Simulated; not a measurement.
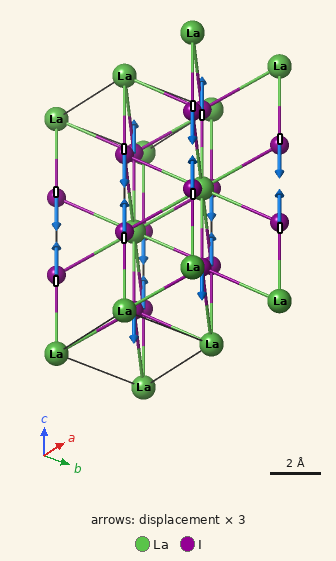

This is a relaxation of crystalline LaI2 (a generated structure, set up in I4/mmm) (coarse preliminary run). The starting structure is drawn; blue arrows show the displacements (the part carried along by the change of the cell is left out), magnified 3 times.

Style: ball-and-stick. Shown: the conventional cell (2 times the calculation's cell), repeated 2 × 1 × 1 with one cell outlined, from a free direction. Lengths and directions refer to the drawn axes.

Computed with an electronic-structure code, DFT r2SCAN, scalar-relativistic, plane waves, PAW. Set-up: plane-wave cutoff 500 eV; k-point mesh 6 × 6 × 6; occupations gaussian; smearing width 0.1 eV; no spin polarisation; cell and atoms relaxed; force threshold 0.05 eV/Å; at most 80 steps.

Question: Which element moves most?

Answer: Iodine: up to 0.52 Å, against 0.00 Å for lanthanum.

Question: What happened in the run?

Answer: The largest moves relative to the cell, 0.52 Å, are those of I atoms. La stays in place. The drawn cell changes as follows: a = b 4.445 → 3.978 Å (−10.5 %), c 10.878 → 14.634 Å (+34.5 %); the volume changes by +7.7 %. Some distances before and after: I–La 3.647 → 5.429 Å, I–La 3.618 → 3.388 Å. Bonds break: I–La (3.65 → 5.43 Å). Among the angles between lasting bonds that change: La–I–La 120.6° → 112.2°, La–I–La 75.8° → 71.9°. The space group stays I4/mmm (No. 139). Over 9 accepted moves (11 points after the start) the energy falls by 259 meV per atom. Largest force component: 0.7 eV/Å at the start, 0.039 eV/Å at the end. Pressure: −2.09 GPa at the start and −0.09 GPa at the end. At 2 points the geometry stayed and the basis and grid were re-selected for the new cell (energy shift of 5.8 meV per atom at most each time). The run took 98 s on 2 threads of Arm Neoverse V2, on a shared host, peak memory 1.5 GiB.

Limits of the set-up: an odd number of electrons was run without spin polarisation, which fails if the electron would localise.
